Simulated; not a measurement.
# Two runs on Al

System: Al (Fd-3m, 2 atoms in the cell).
Method of run A: DFT, LDA (PW92), plane waves (420 eV) with PAW, scalar-relativistic, no spin polarisation.

Text and figures count atoms from 1; the logs count them from 0 in places.

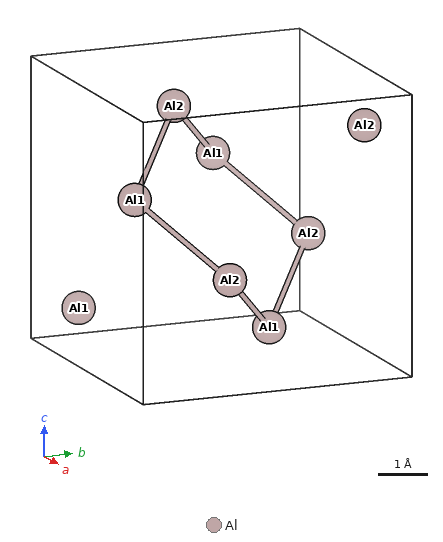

**Figure 1.** The input geometry (ball-and-stick view of the cell 4 times as large as that of the calculation, set on its symmetry axes, seen slightly off an axis; atoms are numbered from 1 in the order of the input).

The input, run A:
```yaml
crystal:
  lattice:
    - [0.0, 2.9744765845, 2.9744765845]
    - [2.9744765845, 0.0, 2.9744765845]
    - [2.9744765845, 2.9744765845, 0.0]
  atoms:
    - { symbol: Al, position: [0.125, 0.125, 0.125] }
    - { symbol: Al, position: [0.875, 0.875, 0.875] }
hamiltonian:
  xc: lda
  pseudopotentials:
    kind: paw
    paw:
      Al: "pseudopotentials/Al.paw"
basis:
  ecutwfc: 420
  fft_grid_basis: typed
kpoints:
  mp_grid: { grid: [10, 10, 10], shift: [0, 0, 0] }
magnetization:
  spin_polarized: false
scf:
  occupations: { method: fermi_dirac, width: 0.1 }
  lower_state_search: "off"
output:
  stress: true
  write_density: true
  write_potential: true
  elf: true
  volumetric_format: npy
```

Hardware: 2 threads of an Arm (aarch64) CPU, shared host.

Output, shortened to warnings, some set-up lines, iterations and results (run A):
```
Warning: [file] the record states the generating functional pbe (its physics header spells it `PBE`), which answers neither for hamiltonian.xc's functional nor for the lda family's — results may be inconsistent (PPs are generated against a specific XC)
Basis set: ecut = 420 eV, 965 PW (Γ)
Symmetry: 48 space group operations
k-points: 47 of 1000
Initial density: superposition of atomic densities (neutral atoms: chi_scale 0, normalization atom), corrected by the library's trained network
[...]
SCF iter   1: F=—  HF=-1024.175205 eV  |F-HF|=—  |Δ(HF+E_count)|=         —  Δρ=2.38e-3  dr2=2.96e-3  ethr=1.77e-3  ⟨swp⟩=5.7  Hψ=3030  notcnv=0
SCF iter   2: F=—  HF=-1024.174778 eV  |F-HF|=—  |Δ(HF+E_count)|=   4.27e-4  Δρ=1.45e-3  dr2=1.14e-3  ethr=4.94e-5  ⟨swp⟩=1.0  Hψ=709  notcnv=0
SCF iter   3: F=—  HF=-1024.174582 eV  |F-HF|=—  |Δ(HF+E_count)|=   1.96e-4  Δρ=7.77e-5  dr2=2.89e-6  ethr=1.91e-5  ⟨swp⟩=2.0  Hψ=462  notcnv=0
SCF iter   4: F=—  HF=-1024.174581 eV  |F-HF|=—  |Δ(HF+E_count)|=   1.25e-7  Δρ=1.24e-5  dr2=1.32e-7  ethr=4.82e-8  ⟨swp⟩=2.3  Hψ=469  notcnv=0
SCF iter   5: F=-1024.174581 eV  HF=-1024.174581 eV  |F-HF|=5.41e-10  |Δ(HF+E_count)|=   4.50e-8  Δρ=1.66e-6  dr2=1.80e-9  ethr=2.20e-9  ⟨swp⟩=2.0  Hψ=471  notcnv=0
SCF iter   6: F=-1024.174581 eV  HF=-1024.174581 eV  |F-HF|=4.55e-13  |Δ(HF+E_count)|=  3.44e-10  Δρ=5.23e-8  dr2=1.30e-12  ethr=3.00e-11  ⟨swp⟩=4.4  Hψ=1404  notcnv=0
SCF 1 converged in 6 iterations: F = -1024.174581 eV  dr2 = 1.30e-12
SCF converged after 6 iterations
Free energy (F): -1024.174581 eV
Harris-Foulkes:  -1024.174581 eV  (|F-HF|=4.55e-13)
Internal energy: -1024.127486 eV  (E = F + TS)
E sigma→0 (E₀):  -1024.151034 eV
Entropy (-TS):   -0.047095 eV (-23.548 meV/atom)
Fermi energy:    2.894890 eV
--- Per-component energies (eV) ---
  E_band       = -1.869882
  E_kinetic    = 40.646593
  E_local      = -14.525482  (includes V_loc(G=0)·N_el)
  E_nonlocal   = 23.779407
  E_hartree    = 5.311322
  E_xc         = -75.347538
  E_vxc        = -54.167011  (∫ρ·V_xc dr)
  E_paw        = -886.752848  (= ΣΔE_a)
  E_vpaw       = -8.226024  (= ΣTr[D̂ρ^β])
  E_aug_tail   = -0.000008  (compensation charges beyond the density's cutoff)
  E_ewald      = -117.350367
  E_core_change = 0.111433  (= ΣΔE_core)
  E_smearing   = -0.047095  (= −TS)
  E_closure    = 0.000000  (closes the sum)
  Σ components = -1024.174581   (vs F -1024.174581, Δ=0.00e0)
--- Stress (GPa, compression-positive) ---
        0.006103      -0.000000      -0.000000
        0.000000       0.006103      -0.000000
        0.000000      -0.000000       0.006103
  P = ⅓ Tr σ = 0.0061 GPa (0.061 kbar)
```

For run B the input was changed thus:
```diff
-    - [0.0, 2.9744765845, 2.9744765845]
-    - [2.9744765845, 0.0, 2.9744765845]
-    - [2.9744765845, 2.9744765845, 0.0]
+    - [0.0, 2.8503932343, 2.8503932343]
+    - [2.8503932343, 0.0, 2.8503932343]
+    - [2.8503932343, 2.8503932343, 0.0]
```

Predict how the results change.

With the same functional and potentials, run B lies 61.0 meV per atom higher. The pressure goes from 0.01 to 6.88 GPa. The volume per atom goes from 26.32 to 23.16 Å³. The number of SCF iterations is the same. The plane waves at Γ go from 965 to 893.

Output, shortened to warnings, some set-up lines, iterations and results (run B):
```
Warning: [file] the record states the generating functional pbe (its physics header spells it `PBE`), which answers neither for hamiltonian.xc's functional nor for the lda family's — results may be inconsistent (PPs are generated against a specific XC)
Basis set: ecut = 420 eV, 893 PW (Γ)
Symmetry: 48 space group operations
k-points: 47 of 1000
Initial density: superposition of atomic densities (neutral atoms: chi_scale 0, normalization atom), corrected by the library's trained network
[...]
SCF iter   1: F=—  HF=-1024.053194 eV  |F-HF|=—  |Δ(HF+E_count)|=         —  Δρ=2.49e-3  dr2=2.56e-3  ethr=1.77e-3  ⟨swp⟩=5.7  Hψ=3017  notcnv=0
SCF iter   2: F=—  HF=-1024.052863 eV  |F-HF|=—  |Δ(HF+E_count)|=   3.31e-4  Δρ=1.51e-3  dr2=9.81e-4  ethr=4.27e-5  ⟨swp⟩=1.1  Hψ=713  notcnv=0
SCF iter   3: F=—  HF=-1024.052677 eV  |F-HF|=—  |Δ(HF+E_count)|=   1.86e-4  Δρ=8.38e-5  dr2=2.41e-6  ethr=1.63e-5  ⟨swp⟩=2.0  Hψ=460  notcnv=0
SCF iter   4: F=—  HF=-1024.052678 eV  |F-HF|=—  |Δ(HF+E_count)|=   2.36e-7  Δρ=1.11e-5  dr2=8.99e-8  ethr=4.02e-8  ⟨swp⟩=2.1  Hψ=455  notcnv=0
SCF iter   5: F=-1024.052678 eV  HF=-1024.052678 eV  |F-HF|=2.89e-10  |Δ(HF+E_count)|=   3.38e-8  Δρ=1.63e-6  dr2=1.16e-9  ethr=1.50e-9  ⟨swp⟩=2.0  Hψ=470  notcnv=0
SCF iter   6: F=-1024.052678 eV  HF=-1024.052678 eV  |F-HF|=6.82e-13  |Δ(HF+E_count)|=  1.96e-10  Δρ=8.85e-8  dr2=2.78e-12  ethr=1.93e-11  ⟨swp⟩=4.5  Hψ=1345  notcnv=0
SCF 1 converged in 6 iterations: F = -1024.052678 eV  dr2 = 2.78e-12
SCF converged after 6 iterations
Free energy (F): -1024.052678 eV
Harris-Foulkes:  -1024.052678 eV  (|F-HF|=6.82e-13)
Internal energy: -1024.012654 eV  (E = F + TS)
E sigma→0 (E₀):  -1024.032666 eV
Entropy (-TS):   -0.040024 eV (-20.012 meV/atom)
Fermi energy:    3.779324 eV
--- Per-component energies (eV) ---
  E_band       = 2.396025
  E_kinetic    = 43.142156
  E_local      = -10.243261  (includes V_loc(G=0)·N_el)
  E_nonlocal   = 24.704892
  E_hartree    = 4.590740
  E_xc         = -76.611927
  E_vxc        = -55.726273  (∫ρ·V_xc dr)
  E_paw        = -887.247814  (= ΣΔE_a)
  E_vpaw       = -8.662957  (= ΣTr[D̂ρ^β])
  E_aug_tail   = -0.000008  (compensation charges beyond the density's cutoff)
  E_ewald      = -122.458865
  E_core_change = 0.111433  (= ΣΔE_core)
  E_smearing   = -0.040024  (= −TS)
  E_closure    = -0.000000  (closes the sum)
  Σ components = -1024.052678   (vs F -1024.052678, Δ=0.00e0)
--- Stress (GPa, compression-positive) ---
        6.880471       0.000000       0.000000
       -0.000000       6.880471       0.000000
       -0.000000       0.000000       6.880471
  P = ⅓ Tr σ = 6.8805 GPa (68.805 kbar)
```

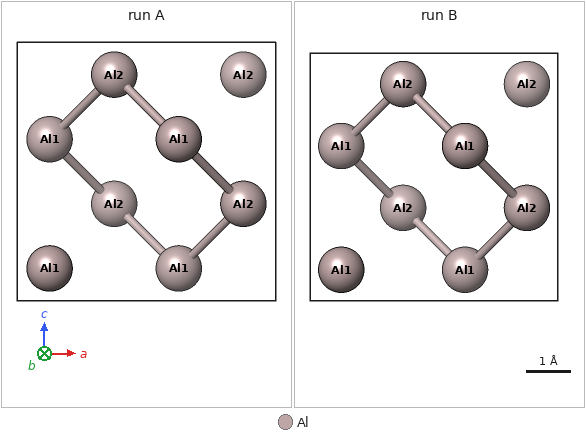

**Figure 2.** The two input geometries at one scale (ball-and-stick view of the cell 4 times as large as that of the calculation, set on its symmetry axes, along the b axis). No atom moves by more than 0.005 Å relative to the cell. Cell: a = b = c 5.949 → 5.701 Å (−4.2 %). Volume −12.0 %. Among the contacts that change: Al1–Al2 2.576 → 2.469 Å.

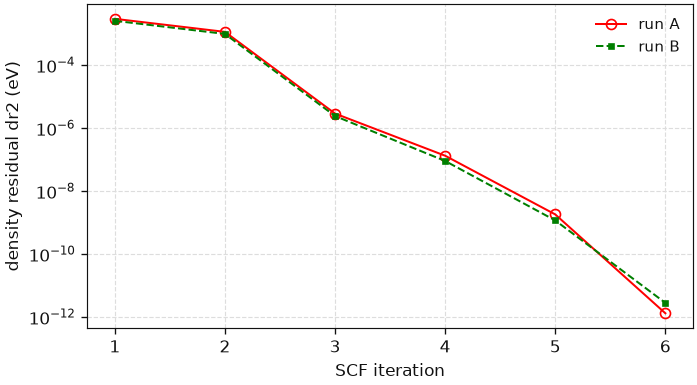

**Figure 3.** Convergence of the two runs: density residual dr2 against the SCF iteration. Run A takes 6 iterations in all, and run B takes 6.

The two runs side by side:

```csv
quantity,run A,run B
outcome,converged,converged
free energy per atom (eV),−512.0873,−512.0263
"energy per atom, smearing taken to zero (eV)",−512.0755,−512.0163
pressure (GPa),0.01,6.88
volume per atom (Å³),26.32,23.16
SCF iterations,6,6
irreducible k-points,47,47
plane waves at Γ,965,893
wall time (shared host),0.7 s,0.67 s
```

For both runs: Warnings: the PAW datasets were made with another functional. For run B: The cell is under a pressure of 6.9 GPa at this level, so it is not at its volume of zero pressure.
